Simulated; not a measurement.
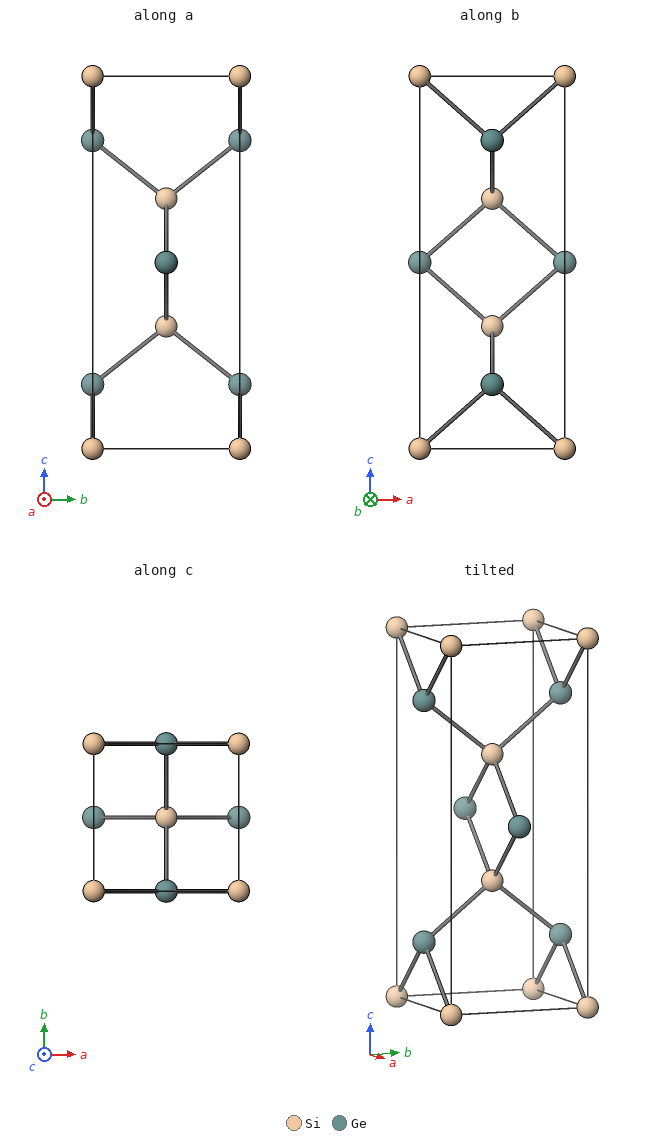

A ball-and-stick rendering, viewed along the a axis, along the b axis, along the c axis and slightly off an axis. The lines enclose the conventional unit cell; boundary atoms appear with their images.

Lattice parameters: a = 3.7215 Å, b = 3.7798 Å, c = 9.5602 Å, α = 90.000°, β = 90.000°, γ = 90.000°.

**Convert the drawing into a CIF in P1 with every atom of the cell, with free fractional coordinates to two decimals.**

```cif
data_structure
_symmetry_space_group_name_H-M 'P 1'
_symmetry_Int_Tables_number 1
_cell_length_a 3.7215
_cell_length_b 3.7798
_cell_length_c 9.5602
_cell_angle_alpha 90.000
_cell_angle_beta 90.000
_cell_angle_gamma 90.000
_cell_volume 134.48
loop_
_atom_site_label
_atom_site_type_symbol
_atom_site_fract_x
_atom_site_fract_y
_atom_site_fract_z
_atom_site_occupancy
Si1 Si 0.50 0.50 0.67 1
Si2 Si 0.50 0.50 0.33 1
Si3 Si 0.00 0.00 0.00 1
Ge1 Ge 0.50 0.00 0.83 1
Ge2 Ge 0.00 0.50 0.50 1
Ge3 Ge 0.50 0.00 0.17 1
```

The initial geometry was a structure type filled with these elements by a generator (whether the compound takes this form wasn't checked). A relaxation with DFT PBE, scalar-relativistic, plane waves, PAW gave the geometry drawn.

The PBE cell relaxation behind this (6 atoms in its input) took 2.5 min (wall time) on one thread of Arm Neoverse V2, with a peak memory of 0.62 GiB. Command: `dft run input.yaml --threads 1 --pin off --max-ram 2560MiB --backend cpu --events-out ev --progress --plain --runs-dir out`. The host was shared with other jobs. The program was a development build.
